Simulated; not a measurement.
Run report: ZnCdTe$_{2}$, band-structure calculation (part 1 of 2)

The run: band-structure calculation of ZnCdTe$_{2}$ (I-42d, 8 atoms in the cell). Method and program: DFT, PBE with spin-orbit coupling, plane waves, PAW.

The structure was built on a prototype by a generator; it need not be a known phase. The geometry comes from this level: r2SCAN.

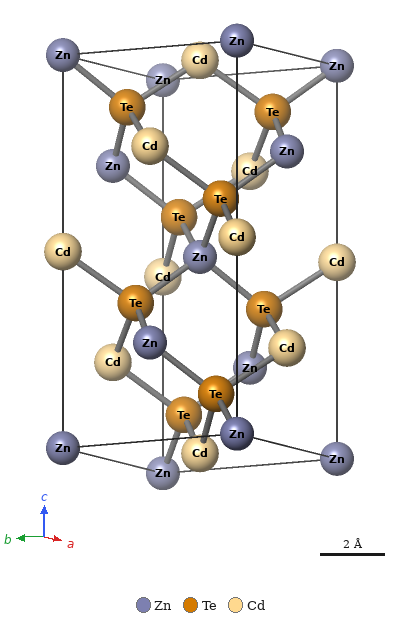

The input geometry (ball-and-stick view of the cell 2 times as large as that of the calculation, set on its symmetry axes, seen at an oblique angle). An atom can appear more than once, as a periodic image.

Key numbers

- outcome: converged
- space group (tolerance 0.01 Å): I-42d (122)
- electrons treated: 128
- free energy: −51086.8179 eV
- Fermi energy: 7.616 eV
- band gap: 0.62 eV
- net moment of the cell: 0.00 μB
- integrated absolute moment: 0.00 μB
- pressure: 1.27 GPa
- largest force (length of the vector): 0.026 eV/Å
- hardware: 1 × NVIDIA H100 80GB HBM3, 2 threads of AMD EPYC (Zen 3), 144 GiB of memory available, shared host
- wall time: 16 s (CPU time 27 s)
- peak memory: 1.7 GiB

Input file
```yaml
crystal:
  lattice:
    - [-3.1766346455, 3.1766346455, 6.2865336505]
    - [3.1766346455, -3.1766346455, 6.2865336505]
    - [3.1766346455, 3.1766346455, -6.2865336505]
  atoms:
    - { symbol: Zn, position: [0.0, 0.0, 0.0] }
    - { symbol: Te, position: [0.375, 0.3506163536, 0.4756163536] }
    - { symbol: Zn, position: [0.75, 0.25, 0.5] }
    - { symbol: Te, position: [0.1006163536, 0.625, -0.0243836464] }
    - { symbol: Cd, position: [0.5, 0.5, 0.0] }
    - { symbol: Te, position: [0.875, 0.8993836464, 0.5243836464] }
    - { symbol: Cd, position: [0.25, 0.75, 0.5] }
    - { symbol: Te, position: [0.6493836464, 0.125, 0.0243836464] }
kpoints:
  mp_grid: { grid: [6, 6, 6] }
  band_path:
    path:
      - [0.0, 0.0, 0.0]
      - [0.0, 0.0, 0.5]
      - [0.25, 0.25, 0.25]
      - [0.0, 0.5, 0.0]
      - [0.5, 0.5, -0.5]
      - [0.3138339995, 0.6861660005, -0.3138339995]
      - [-0.3138339995, 0.3138339995, 0.3138339995]
      - [-0.127667999, 0.127667999, 0.5]
      - [0.5, 0.5, -0.127667999]
    npoints: 1
hamiltonian:
  xc: pbe
scf:
  occupations: { method: fermi_dirac, width: 0.02 }
  n_extra_bands: 12
magnetization:
  noncollinear: true
  spin_orbit: true
output:
  forces: true
  stress: true
  eigenvalues: true
```

Output
```
scf.n_extra_bands = 12 over 128 filled bands (N_el = 128.0): the run solves 140 bands
Engine: dft, x86_64-unknown-linux-gnu
Pseudopotentials: kind: paw_fr
Pseudopotential: Zn, paw_fr, valence charge 12, recommended cutoff 420 eV (normal), Zn.paw#standard-fr
Pseudopotential: Te, paw_fr, valence charge 16, recommended cutoff 420 eV (normal), Te.paw#standard-fr
Pseudopotential: Cd, paw_fr, valence charge 20, recommended cutoff 420 eV (normal), Cd.paw#standard-fr
Functional definition: PBE
  parameter kappa = 0.804
  parameter beta = 0.06672455060314922
  exchange = pbe_x(kappa = kappa, mu = beta*pi^2/3)
  correlation = pbe_c(beta = beta)
non-collinear run that drives no moment, with spin-orbit: no starting moment large enough to seed its density (crystal.atoms[].spin), no starting occupations that ask for one, no magnetisation constraint and no magnetic field, so the semilocal B_xc is pinned to zero
Crystal: 8 atoms, lattice volume = 253.750 Å³
Basis set: ecut = 420 eV, 4933 PW (Γ), exchange–correlation on 108×108×108 points (8 copies of the dense FFT grid, shifted against one another)
Bands: 140, of which v1, the nominal top of the filled ones, is band 128 counted from 1 (127 counted from 0)
Symmetry: 8 space group operations + 8 with time reversal
Magnetic group: BNS 122.334 (UNI 994), of the structure as read, at distance tolerance 6.3e-5 Å
k-points: 30 of 216 (time reversal used)
Projection manifold: j_resolved (fully-relativistic pseudo-atomic orbitals)
Non-local potential: Zn, projectors of the file, l = 0: 2, l = 1: 4, l = 2: 6, l = 3: 2
Non-local potential: Te, projectors of the file, l = 0: 2, l = 1: 4, l = 2: 4, l = 3: 4
Non-local potential: Cd, projectors of the file, l = 0: 3, l = 1: 4, l = 2: 4, l = 3: 2
PAW form: soft (Blöchl's): semilocal exchange-correlation on the pseudo side does not see the compensation charge
PAW one-centre angular grid: Zn, 590 points (default); XC on 64 Gauss nodes
PAW one-centre angular grid: Te, 590 points (default); XC on 64 Gauss nodes
PAW one-centre angular grid: Cd, 590 points (default); XC on 64 Gauss nodes
Initial density: superposition of atomic densities (chi_scale 0.1, normalization cell, long waves kept (reshape's long-wave potential 0.01 eV rms))
Initial wavefunctions: pseudopotential atomic-orbital guess
Functional: x = pbe(κ = 0.804, μ = 0.2195149727645171), c = pbe(β = 0.06672455060314922)
SCF iter   1: F=—  HF=-51087.018075 eV  |F-HF|=—  |Δ(HF+E_count)|=         —  Δρ=2.44e-2  dr2=1.02e0  dr2_m=0.00e0 (ungated)  ethr=3.10e-3  |M|=0.00e0 ∫|m|=0.00e0 μB  |m|>n=0.0e0 m-floor=0.0e0 τ_xc=0.0e0  β_m=0.30  ⟨swp⟩=9.3  Hψ=23208  notcnv=0  defer=2
preconditioner: auto → Resta (q_TF=auto, 2.434 Å⁻¹)  ε∞=5.3  [insulator: Δε(μ)=0.575 eV  Ē_g=9.545 eV  σ=0.020 eV  W_gap=1.00  n_scr=60 (ndim 8)  ℏωp=19.8 eV  f_vac=0.113  D(μ)=0.00/eV (n_scr^D=0)  ε∞_Penn≈5.3]
spin=Noncollinear: Resta preconditioning applied to the charge; magnetization (m_x, m_y, m_z) channels mix plain (no charge-response kernel on spin).
SCF iter   2: F=—  HF=-51086.868932 eV  |F-HF|=—  |Δ(HF+E_count)|=   1.49e-1  Δρ=1.62e-2  dr2=4.68e-1  dr2_m=0.00e0 (ungated)  ethr=7.95e-4  |M|=0.00e0 ∫|m|=0.00e0 μB  |m|>n=0.0e0 m-floor=0.0e0 τ_xc=0.0e0  β_m=0.57  ⟨swp⟩=2.0  Hψ=5338  notcnv=0  defer=150
SCF iter   3: F=—  HF=-51086.816505 eV  |F-HF|=—  |Δ(HF+E_count)|=   5.24e-2  Δρ=4.78e-3  dr2=4.69e-2  dr2_m=0.00e0 (ungated)  ethr=3.66e-4  |M|=0.00e0 ∫|m|=0.00e0 μB  |m|>n=0.0e0 m-floor=0.0e0 τ_xc=0.0e0  β_m=0.65  ⟨swp⟩=3.2  Hψ=8119  notcnv=0  defer=150
SCF iter   4: F=—  HF=-51086.817525 eV  |F-HF|=—  |Δ(HF+E_count)|=   1.02e-3  Δρ=2.72e-3  dr2=1.39e-2  dr2_m=0.00e0 (ungated)  ethr=3.66e-5  |M|=0.00e0 ∫|m|=0.00e0 μB  |m|>n=0.0e0 m-floor=0.0e0 τ_xc=0.0e0  β_m=0.57  ⟨swp⟩=2.1  Hψ=7072  notcnv=0  defer=150
SCF iter   5: F=—  HF=-51086.815507 eV  |F-HF|=—  |Δ(HF+E_count)|=   2.02e-3  Δρ=6.28e-4  dr2=1.50e-3  dr2_m=0.00e0 (ungated)  ethr=1.09e-5  |M|=0.00e0 ∫|m|=0.00e0 μB  |m|>n=0.0e0 m-floor=0.0e0 τ_xc=0.0e0  β_m=0.77  ⟨swp⟩=2.0  Hψ=5654  notcnv=0  defer=150
SCF iter   6: F=—  HF=-51086.818352 eV  |F-HF|=—  |Δ(HF+E_count)|=   2.84e-3  Δρ=2.78e-4  dr2=3.26e-4  dr2_m=0.00e0 (ungated)  ethr=1.17e-6  |M|=0.00e0 ∫|m|=0.00e0 μB  |m|>n=0.0e0 m-floor=0.0e0 τ_xc=0.0e0  β_m=0.89  ⟨swp⟩=2.0  Hψ=6355  notcnv=0  defer=150
SCF iter   7: F=—  HF=-51086.816229 eV  |F-HF|=—  |Δ(HF+E_count)|=   2.12e-3  Δρ=8.78e-5  dr2=2.25e-5  dr2_m=0.00e0 (ungated)  ethr=2.55e-7  |M|=0.00e0 ∫|m|=0.00e0 μB  |m|>n=0.0e0 m-floor=0.0e0 τ_xc=0.0e0  β_m=0.94  ⟨swp⟩=2.0  Hψ=6263  notcnv=0  defer=150
SCF iter   8: F=—  HF=-51086.817884 eV  |F-HF|=—  |Δ(HF+E_count)|=   1.65e-3  Δρ=2.47e-5  dr2=1.12e-6  dr2_m=0.00e0 (ungated)  ethr=1.76e-8  |M|=0.00e0 ∫|m|=0.00e0 μB  |m|>n=0.0e0 m-floor=0.0e0 τ_xc=0.0e0  β_m=0.97  ⟨swp⟩=2.0  Hψ=6210  notcnv=0  defer=150
SCF iter   9: F=—  HF=-51086.817886 eV  |F-HF|=—  |Δ(HF+E_count)|=   2.14e-6  Δρ=6.86e-6  dr2=1.23e-7  dr2_m=0.00e0 (ungated)  ethr=8.71e-10  |M|=0.00e0 ∫|m|=0.00e0 μB  |m|>n=0.0e0 m-floor=0.0e0 τ_xc=0.0e0  β_m=0.99  ⟨swp⟩=2.0  Hψ=6215  notcnv=0  defer=150
SCF iter  10: F=-51086.817886 eV  HF=-51086.817886 eV  |F-HF|=1.94e-8  |Δ(HF+E_count)|=   2.89e-7  Δρ=2.18e-6  dr2=1.27e-8  dr2_m=0.00e0 (ungated)  ethr=7.81e-11  |M|=0.00e0 ∫|m|=0.00e0 μB  |m|>n=0.0e0 m-floor=0.0e0 τ_xc=0.0e0  ⟨swp⟩=10.3  Hψ=18599  notcnv=0
SCF 1 converged in 10 iterations: F = -51086.817886 eV  dr2 = 1.27e-8
  greatest PAW one-centre occupation: 1.000 electrons in one spin orbital (limit 2), on the Cd atom at site 6 (counted from 0), in its partial waves of l = 0
```

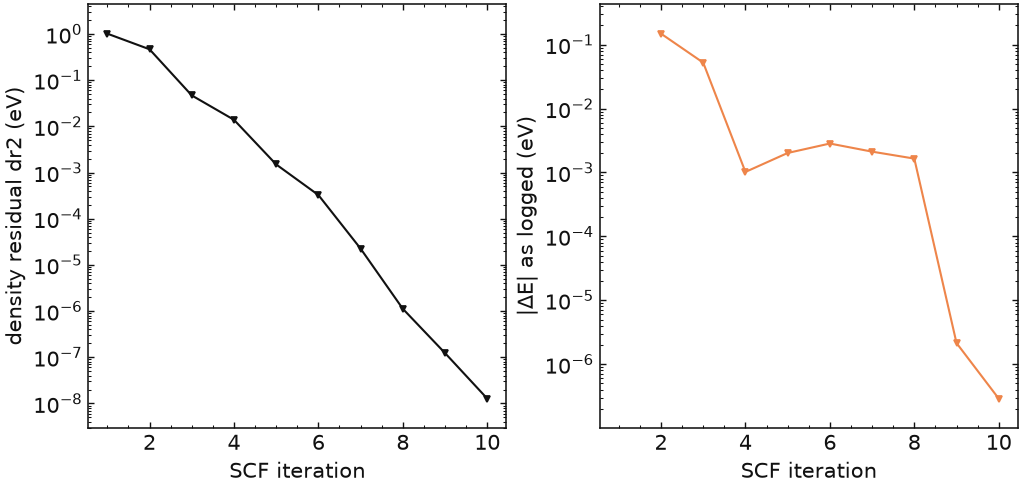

Convergence of the self-consistent field: density residual dr2 and size of the energy change against the SCF iteration. The residual falls at every step.

```
NSCF: frozen V_eff on 9 k-points
SCF converged after 10 iterations
Magnetization: |M| = 0.0000 μB,  M = (+0.0000, +0.0000, +0.0000) μB
Absolute magnetization: 0.0000 μB (∫|m|)
  site 0: m = (+0.0000, +0.0000, +0.0000) μB, |m| = 0.0000 μB  (R = 1.10 Å)
  site 1: m = (+0.0000, +0.0000, +0.0000) μB, |m| = 0.0000 μB  (R = 1.10 Å)
  site 2: m = (+0.0000, +0.0000, +0.0000) μB, |m| = 0.0000 μB  (R = 1.10 Å)
  site 3: m = (+0.0000, +0.0000, +0.0000) μB, |m| = 0.0000 μB  (R = 1.10 Å)
  site 4: m = (+0.0000, +0.0000, +0.0000) μB, |m| = 0.0000 μB  (R = 1.17 Å)
  site 5: m = (+0.0000, +0.0000, +0.0000) μB, |m| = 0.0000 μB  (R = 1.10 Å)
  site 6: m = (+0.0000, +0.0000, +0.0000) μB, |m| = 0.0000 μB  (R = 1.17 Å)
  site 7: m = (+0.0000, +0.0000, +0.0000) μB, |m| = 0.0000 μB  (R = 1.10 Å)
Free energy (F): -51086.817886 eV
Harris-Foulkes:  -51086.817886 eV  (|F-HF|=1.94e-8)
Internal energy: -51086.817886 eV  (E = F + TS)
E sigma→0 (E₀):  -51086.817886 eV
Fermi energy:    7.616372 eV
--- Per-component energies (eV) ---
  E_band       = -2144.402031
  E_kinetic    = 1994.597692
  E_local      = -17587.569112  (includes V_loc(G=0)·N_el)
  E_nonlocal   = 51.950443
  E_hartree    = 8877.403376
  E_xc         = -1124.817778
  E_vxc        = -963.144949  (∫ρ·V_xc dr)
  E_paw        = -30488.285054  (= ΣΔE_a)
  E_vpaw       = -3395.037619  (= ΣTr[D̂ρ^β])
  E_aug_tail   = -0.001445  (compensation charges beyond the density's cutoff)
  E_ewald      = -12810.096008
  E_smearing   = -0.000000  (= −TS)
  E_closure    = -0.000000  (closes the sum)
  Σ components = -51086.817886   (vs F -51086.817886, Δ=0.00e0)
--- Forces (eV/Å), atoms counted from 1 ---
  atom   1  Zn     0.00000000     0.00000000    -0.00000000
  atom   2  Te     0.02556623    -0.00000000     0.00000000
  atom   3  Zn    -0.00000000     0.00000000     0.00000000
  atom   4  Te    -0.00000000     0.02556623     0.00000000
  atom   5  Cd     0.00000000    -0.00000000     0.00000000
  atom   6  Te    -0.02556623    -0.00000000     0.00000000
  atom   7  Cd     0.00000000    -0.00000000     0.00000000
  atom   8  Te    -0.00000000    -0.02556623     0.00000000
  max |Σ_I F_I| component: 1.73e-17 eV/Å
--- Stress (GPa, compression-positive) ---
        1.265823      -0.000000      -0.000000
        0.000000       1.265823       0.000000
       -0.000000       0.000000       1.282539
  P = ⅓ Tr σ = 1.2714 GPa (12.714 kbar)
--- Band table (eV; the first three rows and the last of 30) ---
```
